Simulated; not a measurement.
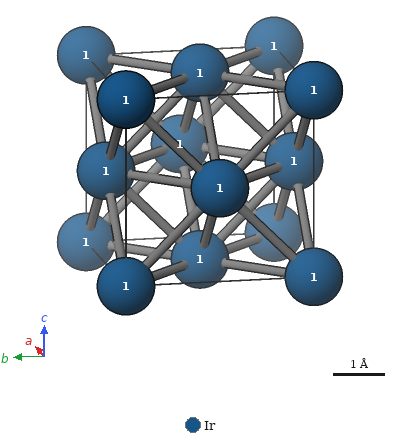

*The structure as given in the input (ball-and-stick view of the cell 4 times as large as that of the calculation, set on its symmetry axes, seen at an oblique angle; atoms are numbered from 1 in the order of the input).*

Near neighbours in the crystal (not all of them lie inside the picture): Ir has 12 Ir at 2.71 Å.

Geometry relaxation of Ir

Ir (1 atom in the cell), computed with DFT, PBEsol, PAW with the program's default frozen-core files, scalar-relativistic, no spin polarisation.

The structure was built on a prototype by a generator; it need not be a known phase. It belongs to a series of runs on one base structure; here: bulk cell relaxed. Figures and captions count atoms from 1; the log counts them from 0 in places.

Input
```yaml
crystal:
  lattice:
    - [0.0, 1.9155237883, 1.9155237883]
    - [1.9155237883, 0.0, 1.9155237883]
    - [1.9155237883, 1.9155237883, 0.0]
  atoms:
    - { symbol: Ir, position: [0.0, 0.0, 0.0] }
kpoints:
  mp_grid: { grid: [19, 19, 19] }
scf:
  occupations: { method: fermi_dirac, width: 0.08 }
hamiltonian:
  xc: pbesol
  pseudopotentials: { kind: paw }
output:
  forces: true
  stress: true
  write_density: true
  write_potential: true
  elf: true
  volumetric_format: npy
relax:
  f_tol: 0.005
  max_steps: 40
  cell: {}
```

Run on 2 threads of Intel Xeon (Granite Rapids), 16 GiB of memory available, shared host.

Launched with:
```bash
dft run input.yaml --threads 2 --pin off --max-ram 5120MiB --backend cpu --events-out ev --progress --plain --runs-dir out
```

Output
```
Engine: dft, x86_64-unknown-linux-gnu
Pseudopotentials: kind: paw
Pseudopotential: Ir, paw, valence charge 17, recommended cutoff 420 eV (normal), Ir.paw
Functional definition: PBEsol
  exchange = pbesol_x
  correlation = pbesol_c
Crystal: 1 atoms, lattice volume = 14.057 Å³
Basis set: ecut = 420 eV, 283 PW (Γ), exchange–correlation on 40×40×40 points (8 copies of the dense FFT grid, shifted against one another)
Bands: 13, of which v1, the nominal top of the filled ones, is band 9 counted from 1 (8 counted from 0)
Symmetry: 48 space group operations
Space group: Fm-3m (ITA 225), of the structure as read, at distance tolerance 2.4e-5 Å
k-points: 220 of 6859
Non-local potential: Ir, projectors of the file, l = 0: 3, l = 1: 2, l = 2: 2, l = 3: 1
PAW form: soft (Blöchl's): semilocal exchange-correlation on the pseudo side does not see the compensation charge
PAW frozen core: Ir, regenerated for the run's functional, and the local potential with it (the file was generated under x = pbe(κ = 0.804, μ = 0.2195149727645171), c = pbe(β = 0.06672455060314922))
PAW one-centre angular grid: Ir, 590 points (default); XC on 64 Gauss nodes
Initial density: superposition of atomic densities (neutral atoms: chi_scale 0, normalization atom), corrected by the library's trained network
Initial wavefunctions: pseudopotential atomic-orbital guess
Functional: x = pbesol(κ = 0.804, μ = 0.12345679012345678), c = pbesol(β = 0.046)
SCF iter   1: F=—  HF=-11799.039632 eV  |F-HF|=—  |Δ(HF+E_count)|=         —  Δρ=5.49e-3  dr2=1.71e-3  ethr=1.77e-3  ⟨swp⟩=5.0  Hψ=14490  notcnv=0
preconditioner: auto → none  [metal: Δε(μ)=0.019 eV  Ē_g=14.282 eV  σ=0.080 eV  W_gap=0.06  n_scr=0 (ndim 8)  ℏωp=29.7 eV  f_vac=0.000  D(μ)=1.15/eV (n_scr^D=14)]
SCF iter   2: F=—  HF=-11799.039322 eV  |F-HF|=—  |Δ(HF+E_count)|=   3.10e-4  Δρ=2.31e-3  dr2=1.12e-4  ethr=1.00e-5  ⟨swp⟩=2.4  Hψ=5956  notcnv=0
SCF iter   3: F=—  HF=-11799.039444 eV  |F-HF|=—  |Δ(HF+E_count)|=   1.22e-4  Δρ=1.01e-3  dr2=2.09e-5  ethr=6.59e-7  ⟨swp⟩=1.1  Hψ=2977  notcnv=0
SCF iter   4: F=—  HF=-11799.039474 eV  |F-HF|=—  |Δ(HF+E_count)|=   2.98e-5  Δρ=4.25e-5  dr2=9.10e-8  ethr=1.23e-7  ⟨swp⟩=2.1  Hψ=3863  notcnv=0
iter 5 did not close the SCF: its close was put off for the readings that it lacked (scf_convergence_deferred on its scf_iter line)
SCF iter   5: F=-11799.039474 eV  HF=-11799.039474 eV  |F-HF|=4.56e-9  |Δ(HF+E_count)|=   1.31e-8  Δρ=7.19e-6  dr2=6.24e-9  ethr=5.35e-10  ⟨swp⟩=2.3  Hψ=4056  notcnv=0
SCF iter   6: F=-11799.039474 eV  HF=-11799.039474 eV  |F-HF|=9.28e-11  |Δ(HF+E_count)|=   2.13e-9  Δρ=1.12e-6  dr2=1.39e-10  ethr=3.67e-11  ⟨swp⟩=4.3  Hψ=13455  notcnv=0
SCF 1 converged in 6 iterations: F = -11799.039474 eV  dr2 = 1.39e-10
  greatest PAW one-centre occupation: 1.000 electrons in one spin orbital (limit 2), on the Ir atom at site 0 (counted from 0), in its partial waves of l = 0
relax step   1: F+E_penalty+E_count = -11799.03947351 eV  Δ(F+E_penalty+E_count) = +0.000e0 eV  max|allowed force component| = 0.000e0 eV/Å  Δτ_max = 0.0000 Å  P = +0.089 GPa  Ω = 14.057 Å³  (6 SCF iters, dr2 threshold 1.00e-7 eV, accepted)
Crystal: 1 atoms, lattice volume = 14.066 Å³
Initial density: handed on by an earlier stage of this run
Initial wavefunctions: those handed on with the density
iter 1 solved again at ethr=2.98e-10 eV; its pass at ethr=3.10e-3 eV (dr2=5.07e-8 eV) is discarded
SCF iter   1: F=—  HF=-11799.039468 eV  |F-HF|=—  |Δ(HF+E_count)|=         —  Δρ=2.86e-5  dr2=6.07e-8  ethr=2.98e-10  ⟨swp⟩=2.7  Hψ=19219  notcnv=0
preconditioner: auto → none  [metal: Δε(μ)=0.004 eV  Ē_g=14.289 eV  σ=0.080 eV  W_gap=0.01  n_scr=0 (ndim 8)  ℏωp=29.7 eV  f_vac=0.000  D(μ)=1.15/eV (n_scr^D=14)]
SCF iter   2: F=-11799.039468 eV  HF=-11799.039468 eV  |F-HF|=4.67e-9  |Δ(HF+E_count)|=   1.33e-7  Δρ=1.25e-5  dr2=5.70e-9  ethr=1.18e-10  ⟨swp⟩=4.9  Hψ=13956  notcnv=0
SCF 2 converged in 2 iterations: F = -11799.039468 eV  dr2 = 5.70e-9
relax step   2: F+E_penalty+E_count = -11799.03946759 eV  Δ(F+E_penalty+E_count) = +5.922e-6 eV  max|allowed force component| = 0.000e0 eV/Å  Δτ_max = 0.0000 Å  P = -0.159 GPa  Ω = 14.066 Å³  energy of the carried Pulay correction = -3.953e-6 eV  (2 SCF iters, dr2 threshold 2.00e-8 eV, rejected (line search))
Crystal: 1 atoms, lattice volume = 14.060 Å³
iter 1 solved again at ethr=9.13e-11 eV; its pass at ethr=3.10e-3 eV (dr2=1.55e-8 eV) is discarded
SCF iter   1: F=—  HF=-11799.039473 eV  |F-HF|=—  |Δ(HF+E_count)|=         —  Δρ=1.28e-5  dr2=2.22e-8  ethr=9.13e-11  ⟨swp⟩=3.3  Hψ=19732  notcnv=0
preconditioner: auto → none  [metal: Δε(μ)=0.004 eV  Ē_g=14.294 eV  σ=0.080 eV  W_gap=0.01  n_scr=0 (ndim 8)  ℏωp=29.7 eV  f_vac=0.000  D(μ)=1.15/eV (n_scr^D=14)]
SCF iter   2: F=—  HF=-11799.039473 eV  |F-HF|=—  |Δ(HF+E_count)|=   1.38e-7  Δρ=2.37e-6  dr2=2.93e-10  ethr=9.13e-11  ⟨swp⟩=2.3  Hψ=4412  notcnv=0
SCF iter   3: F=—  HF=-11799.039473 eV  |F-HF|=—  |Δ(HF+E_count)|=  3.09e-11  Δρ=1.04e-6  dr2=4.08e-11  ethr=1.00e-12  ⟨swp⟩=5.0  Hψ=10575  notcnv=0
SCF iter   4: F=-11799.039473 eV  HF=-11799.039473 eV  |F-HF|=5.46e-12  |Δ(HF+E_count)|=  2.91e-11  Δρ=4.43e-8  dr2=6.20e-14  ethr=1.00e-12  ⟨swp⟩=4.9  Hψ=10246  notcnv=0
SCF 3 converged in 4 iterations: F = -11799.039473 eV  dr2 = 6.20e-14
relax step   3: F+E_penalty+E_count = -11799.03947300 eV  Δ(F+E_penalty+E_count) = +5.108e-7 eV  max|allowed force component| = 0.000e0 eV/Å  Δτ_max = 0.0000 Å  P = +0.000 GPa  Ω = 14.060 Å³  energy of the carried Pulay correction = -1.422e-6 eV  (4 SCF iters, accepted)
Initial wavefunctions: pseudopotential atomic-orbital guess (no wavefunctions were taken with the density)
iter 1 solved again at ethr=3.67e-8 eV; its pass at ethr=3.10e-3 eV (dr2=6.23e-6 eV) is discarded
SCF iter   1: F=—  HF=-11799.039477 eV  |F-HF|=—  |Δ(HF+E_count)|=         —  Δρ=2.18e-6  dr2=1.32e-10  ethr=3.67e-8  ⟨swp⟩=3.0  Hψ=21952  notcnv=0
eigensolver tolerance schedule: the retry pair's looser diagonalisation over-reported the residual by 47305.71 of it (diagonalisation noise at 1.27 of the residual, at the tolerance the schedule requests for it); recorded, not acted on — ethr = c·dr2/N_el stays at c = 1.0e-1
SCF iter   2: F=—  HF=-11799.039477 eV  |F-HF|=—  |Δ(HF+E_count)|=   4.20e-7  Δρ=1.05e-6  dr2=2.61e-11  ethr=1.00e-12  ⟨swp⟩=3.0  Hψ=5636  notcnv=0
SCF iter   3: F=-11799.039477 eV  HF=-11799.039477 eV  |F-HF|=9.09e-12  |Δ(HF+E_count)|=  3.64e-12  Δρ=3.96e-7  dr2=3.16e-12  ethr=1.00e-12  ⟨swp⟩=6.0  Hψ=13174  notcnv=0
SCF 4 converged in 3 iterations: F = -11799.039477 eV  dr2 = 3.16e-12
relax step   4: F+E_penalty+E_count = -11799.03947741 eV  Δ(F+E_penalty+E_count) = -4.410e-6 eV  max|allowed force component| = 0.000e0 eV/Å  Δτ_max = 0.0000 Å  P = -0.001 GPa  Ω = 14.060 Å³  stress off target by 9.92e-4 GPa  SCF on the basis re-selected at this cell (its energy is not comparable with the rows above)  (3 SCF iters)
```

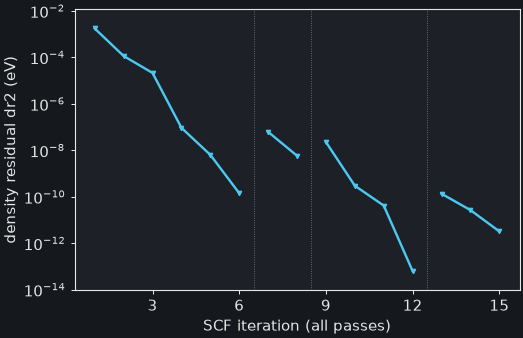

*Convergence of the self-consistent field: density residual dr2 against the SCF iteration. The dotted lines part the SCF passes of the relaxation: geometry steps, rejected trials and re-solves on a re-selected basis.*

The passes take 6, 2, 4 and 3 iterations.

```
basis re-selected at this cell: Δ(F+E_penalty+E_count) = -4.410e-6 eV, ΔP = -0.001 GPa vs the last step (what re-selecting the basis moved, of the pressure what is left beyond the Pulay correction that the steps carried, after the strain that the cell walked since its last selection, with what the two solves' SCF thresholds leave and, on support functions, any second-order correction that the steps lacked; it is no measure of the basis error at this ecutwfc). This SCF's stress stands 9.92e-4 GPa from its target on what of the cell is left free (relax.cell.stress_tol is 5.00e-2 GPa) and its largest allowed force component is 0.00e0 eV/Å (relax.f_tol is 5.00e-3 eV/Å): within both
SCF converged after 3 iterations
Free energy (F): -11799.039477 eV
Harris-Foulkes:  -11799.039477 eV  (|F-HF|=9.09e-12)
Internal energy: -11799.016309 eV  (E = F + TS)
E sigma→0 (E₀):  -11799.027893 eV
Entropy (-TS):   -0.023169 eV (-23.169 meV/atom)
Fermi energy:    25.835767 eV
--- Per-component energies (eV) ---
  E_band       = -82.497555
  E_kinetic    = 623.492611
  E_local      = -1059.064733  (includes V_loc(G=0)·N_el)
  E_nonlocal   = 75.818931
  E_hartree    = 405.840977
  E_xc         = -266.668172
  E_vxc        = -299.919411  (∫ρ·V_xc dr)
  E_paw        = -9088.727661  (= ΣΔE_a)
  E_vpaw       = -234.506984  (= ΣTr[D̂ρ^β])
  E_aug_tail   = 0.000051  (compensation charges beyond the density's cutoff)
  E_ewald      = -2489.973598
  E_core_change = 0.265285  (= ΣΔE_core)
  E_smearing   = -0.023169  (= −TS)
  E_closure    = 0.000000  (closes the sum)
  Σ components = -11799.039477   (vs F -11799.039477, Δ=0.00e0)
--- Forces (eV/Å), atoms counted from 1 ---
  atom   1  Ir    -0.00000000    -0.00000000     0.00000000
  max |Σ_I F_I| component: 5.92e-31 eV/Å
--- Stress (GPa, compression-positive) ---
       -0.000992      -0.000000      -0.000000
        0.000000      -0.000992      -0.000000
       -0.000000      -0.000000      -0.000992
  P = ⅓ Tr σ = -0.0010 GPa (-0.010 kbar)
--- Band table (eV; the first three rows and the last of 220) ---
  k-point 0: bands = ["-67.0573", "-23.5001", "-23.5001", "-23.5001", "14.6064", "21.9145", "21.9145", "21.9145", "24.6590", "24.6590", "39.4026", "44.9378", "44.9378"]
  k-point 1: bands = ["-67.0554", "-23.5230", "-23.5032", "-23.5032", "14.7317", "21.8460", "21.9690", "21.9690", "24.6223", "24.6223", "39.6213", "44.3443", "45.1470"]
  k-point 2: bands = ["-67.0501", "-23.5888", "-23.5123", "-23.5123", "15.0959", "21.6672", "22.1141", "22.1141", "24.5385", "24.5385", "40.2291", "43.1043", "45.7592"]
  k-point 219: bands = ["-66.9670", "-24.0522", "-24.0212", "-23.8023", "19.5128", "20.6403", "21.1691", "24.0596", "27.2968", "33.5893", "34.6922", "35.5137", "39.3423"]
--- Relaxed structure (3 steps of the walk, 2 accepted, 1 SCFs on fresh bases) ---
  F+E_penalty+E_count = -11799.03947741 eV   max|allowed force component| = 0.000e0 eV/Å   (the final SCF, on the basis selected at the relaxed cell)
  cell:  # Å, volume = 14.0603 Å³
    - [-2.420301715625405e-34, 1.9156721455360328, 1.9156721455360328]
    - [1.9156721455360328, -1.1783047826071052e-34, 1.9156721455360328]
    - [1.9156721455360328, 1.9156721455360328, -7.961518801399359e-35]
  atoms:
    - { symbol: Ir, position: [0.0, 0.0, 0.0] }
```

File rho_z.tsv
```
# z_ang	rho[e/angstrom^3]
# format = dft-planar-average/11
# lattice	-0.000000000	1.915672146	1.915672146
# lattice	1.915672146	-0.000000000	1.915672146
# lattice	1.915672146	1.915672146	-0.000000000
# sites	1
# site	77	0.000000000	0.000000000	0.000000000
0.000000	2.230485e0
0.135458	2.180408e0
0.270917	2.026509e0
0.406375	1.770292e0
0.541834	1.441437e0
0.677292	1.098796e0
0.812751	8.034435e-1
0.948209	5.919748e-1
1.083668	4.661409e-1
1.219126	4.039338e-1
1.354585	3.852649e-1
1.490043	4.039338e-1
1.625502	4.661409e-1
1.760960	5.919748e-1
1.896419	8.034435e-1
2.031877	1.098796e0
2.167336	1.441437e0
2.302794	1.770292e0
2.438253	2.026509e0
2.573711	2.180408e0
```

Trajectory as extended XYZ (Å, eV, eV/Å), 4 frames, from step=1 to step=4
```
1
Lattice="0.0000 1.9155 1.9155 1.9155 0.0000 1.9155 1.9155 1.9155 0.0000" Properties=species:S:1:pos:R:3:forces:R:3 step=1 energy=-11799.03947 pressure_GPa=0.09
Ir    0.0000    0.0000    0.0000    0.0000   0.0000   0.0000
1
Lattice="0.0000 1.9159 1.9159 1.9159 0.0000 1.9159 1.9159 1.9159 0.0000" Properties=species:S:1:pos:R:3:forces:R:3 step=2 energy=-11799.03947 pressure_GPa=-0.16 accepted=F
Ir    0.0000    0.0000    0.0000    0.0000   0.0000   0.0000
1
Lattice="0.0000 1.9157 1.9157 1.9157 0.0000 1.9157 1.9157 1.9157 0.0000" Properties=species:S:1:pos:R:3:forces:R:3 step=3 energy=-11799.03947 pressure_GPa=0.00
Ir    0.0000    0.0000    0.0000    0.0000   0.0000   0.0000
1
Lattice="0.0000 1.9157 1.9157 1.9157 0.0000 1.9157 1.9157 1.9157 0.0000" Properties=species:S:1:pos:R:3:forces:R:3 step=4 energy=-11799.03948 pressure_GPa=-0.00
Ir    0.0000    0.0000    0.0000    0.0000   0.0000   0.0000
```

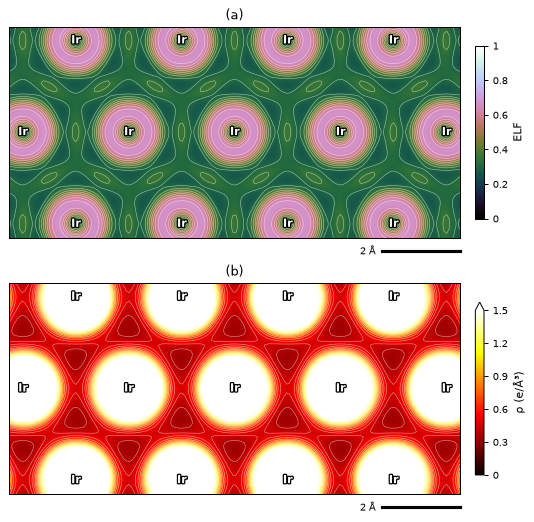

*(a) ELF; (b) valence charge density (pseudo) on the (111) plane of the conventional cell.*

The section cuts through Ir sites. Away from the nuclei the density in this plane falls to 0.33 e/Å³ at its lowest. The strong features right at Ir lie inside the PAW spheres (semicore, d or f shells) and say nothing about bonding. The plotted fields are those of the smooth pseudo-waves, so they aren't physical inside the PAW spheres.

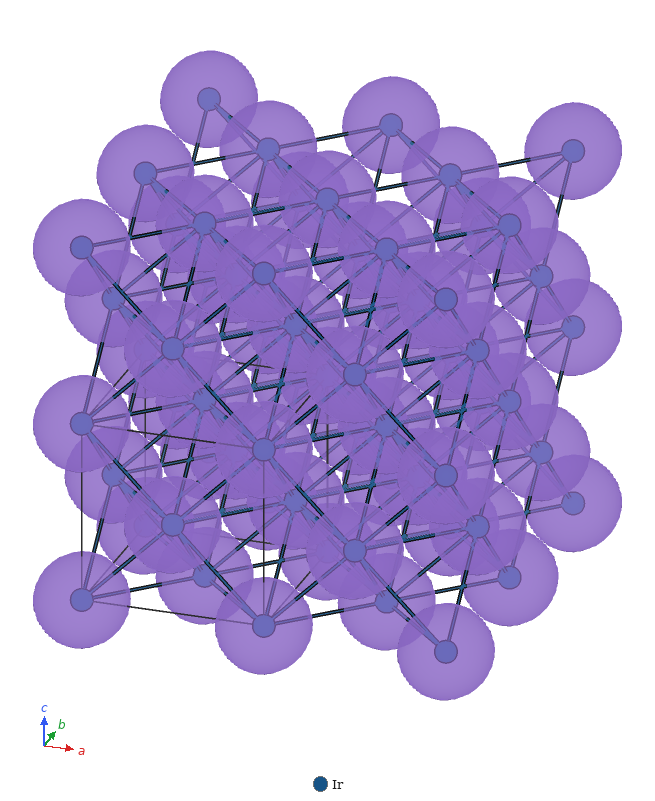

*Isosurface of the valence charge density (pseudo) at 1 e/Å³ (purple), seen at an oblique angle. Sticks mark near contacts. The outline is the cell set on symmetry axes.*

At this value the density breaks into separate islands; it holds about 70 % of the electrons treated as valence (semicore included). It is pinched off along the Ir–Ir (2.71 Å) contacts. On the grid the lowest density along these lines, outside the cores, is 0.45 e/Å³ (Ir–Ir, 2.71 Å).

Results in brief

```json
{"quantity": "outcome", "value": "converged"}
{"quantity": "space group (tolerance 0.01 Å)", "value": "Fm-3m (225)"}
{"quantity": "electrons treated", "value": "17"}
{"quantity": "free energy", "value": "−11799.0395 eV"}
{"quantity": "Fermi energy", "value": "25.836 eV"}
{"quantity": "pressure", "value": "0.00 GPa"}
{"quantity": "final volume", "value": "14.06 Å³"}
{"quantity": "largest force (length of the vector) at the end", "value": "under 0.001 eV/Å"}
{"quantity": "final cell", "value": "a = 2.709 Å, b = 2.709 Å, c = 2.709 Å, α = 60.00°, β = 60.00°, γ = 60.00°"}
{"quantity": "wall time", "value": "2.2 s (CPU time 4.1 s)"}
{"quantity": "peak memory", "value": "0.37 GiB"}
```

Spin–orbit coupling is left out, which matters for Ir.
